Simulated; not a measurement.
SiO$_{2}$

```
CELL_PARAMETERS angstrom
2.67894 0.00000 0.00000
-1.33947 2.32003 0.00000
0.00000 0.00000 15.82134
ATOMIC_POSITIONS crystal
Si 0.00000 0.00000 0.00000
Si 0.66667 0.33333 0.33333
Si 0.33333 0.66667 0.66667
O 0.66667 0.33333 0.05765
O 0.33333 0.66667 0.39098
O 0.00000 0.00000 0.72431
O 0.00000 0.00000 0.27569
O 0.66667 0.33333 0.60902
O 0.33333 0.66667 0.94235
```

Space group R-3m; a cell that goes back to a database of computed crystals (as listed there, or changed since), not necessarily the ambient phase; started from the PbI2-166 prototype, which need not be the ambient phase.

Theory: DFT, PBEsol, plane waves, PAW.

Core electrons are frozen (PAW), and the valence fields are smoothed inside the atomic spheres.

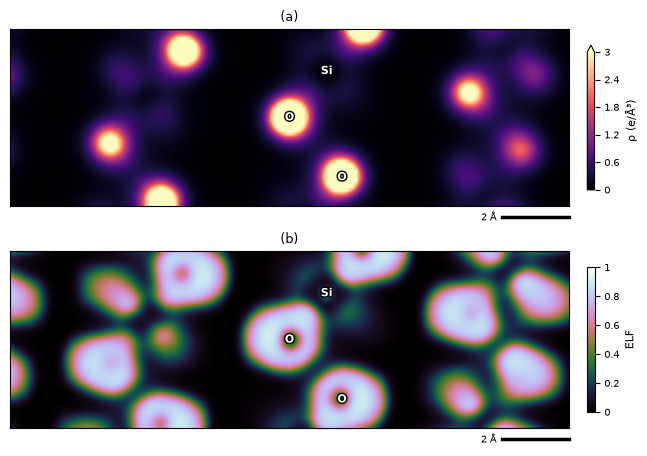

Figure 1. (a) valence pseudo-density; (b) ELF on the (111) plane of the conventional cell.

Question: Describe what can be read from this map.

Answer: Atoms in the plane: Si and O. Atoms just off the plane (Si, 0.4 Å away and O, 0.3 Å away) can leave unmarked features too. Si–O (1.80 Å): ρ is about 0.91 e/Å³ halfway; the ELF peaks at about 0.85 between the atoms. Between the atoms the lowest density in this plane is 0.004 e/Å³. The ELF also peaks beside O, away from the bonds: lone-pair regions.

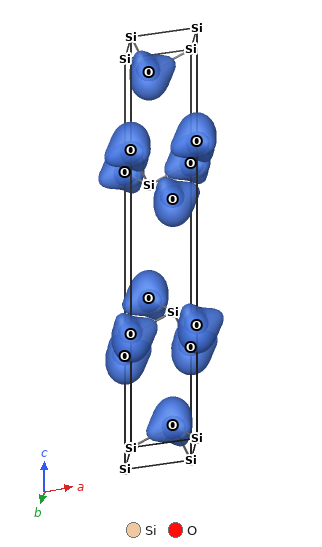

Figure 2. Isosurface of the ELF at 0.75 (blue), seen at an oblique angle. Core shells and regions of very low density are left out. Sticks mark near contacts.

Question: Describe the localisation domains.

Answer: The ELF exceeds this value in six regions on O in which the atom's valence shell and bonds are merged, counted in one cell of 9 atoms. Regions shared between cells count once.

Question: Metal or insulator at this level of theory?

Answer: It is gapped, with a Kohn–Sham gap of 6.4 eV at the computed k-points, an upper bound to the gap of this method.

Run time: the PBEsol relaxation behind this (3 atoms in its input) took 26 s of wall time on 2 threads of Arm Neoverse V2, with a peak memory of 0.33 GiB. The command was `dft run input.yaml --threads 2 --pin off --max-ram 2211MiB --backend cpu --events-out ev --progress --plain --runs-dir out`. The host was shared, so the time is rough. The program was a development build.
